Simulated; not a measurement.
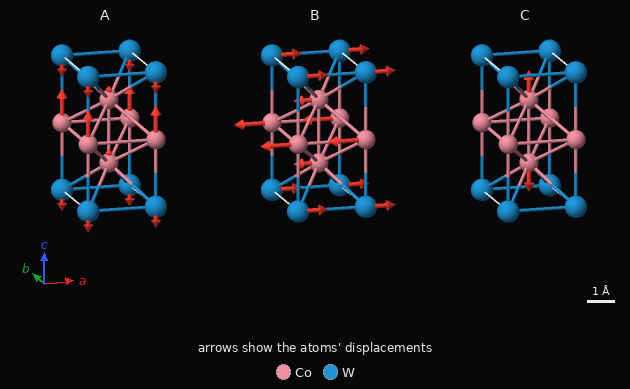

Modes of solid Co3W (a generated structure), space group Pmmm (No. 47), at the zone centre. Displacements are drawn as red arrows; their common scale and sign are arbitrary. The picture is a ball-and-stick view of the cell of the calculation, seen slightly off an axis.

The calculation used DFT PBE, scalar-relativistic, plane waves, PAW.

The frequencies depend somewhat on the k-mesh and the smearing.

Give the symmetry species and the selection rules of each.

A is B₁u, infrared-active by symmetry (204 cm⁻¹). B is B₃u, infrared-active by symmetry (108 cm⁻¹). C is A_g, Raman-active by symmetry (268 cm⁻¹). The crystal has a centre of inversion, so no mode is both. In a metal the free carriers screen the infrared response.

The PBE phonon run behind this took 7.2 min on 4 threads of Intel Xeon 6975P-C (Granite Rapids), with a peak memory of 4.8 GiB. The host was shared with other jobs. The program was a development build.
